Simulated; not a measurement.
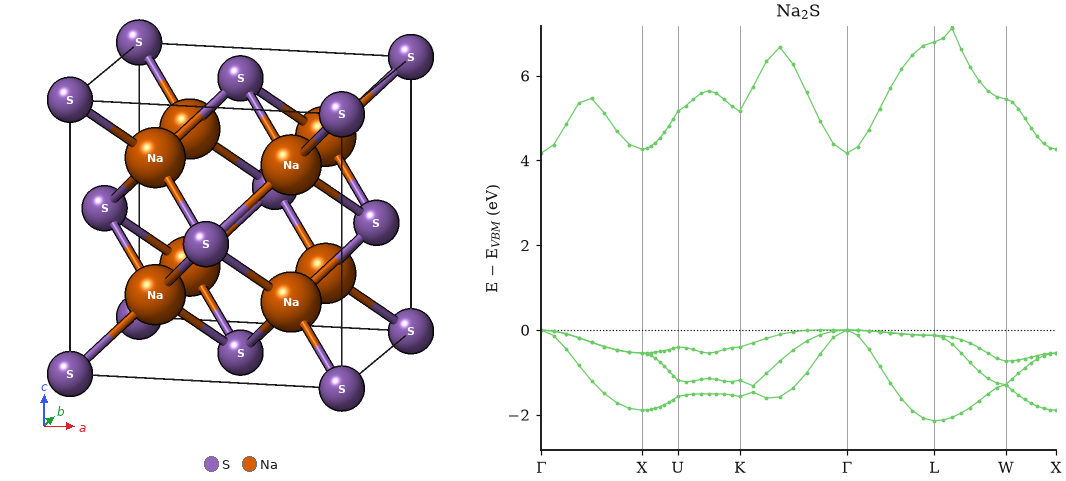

Band structure, beside the structure. Energies are counted from the top of the valence band. The path runs straight from each named point to the next.

The material is Na$_{2}$S, space group Fm-3m, 3 atoms in the cell, a structure borrowed from another compound; a = 4.21 Å, b = 4.21 Å, c = 4.21 Å, α = 60.00°, β = 60.00°, γ = 60.00°.

Computed with an electronic-structure code: DFT with r2SCAN, PAW plane waves, no spin polarisation, 7×7×7 k mesh, 500 eV cutoff, Methfessel-Paxton smearing of 0.019 eV.

Q: What does the band structure say about the gap?

A: The bands leave a gap. The gap along this path is 4.17 eV and direct: both edges lie at Γ.

Q: How much do the top valence band and the lowest conduction band disperse along the path?

A: The top valence band spans 0.7 eV and the lowest conduction band 2.9 eV.

Q: How many bands meet at the valence-band top?

A: Three bands meet at the valence-band top at Γ: it is triply degenerate (spin aside).

The structure was built from a prototype or by substitution, so it need not be a known phase. The cell is at 15 GPa in this functional.

The run behind this (3 atoms in its input) took 23 s of wall time on one thread (processor not recorded). The program was a development build.
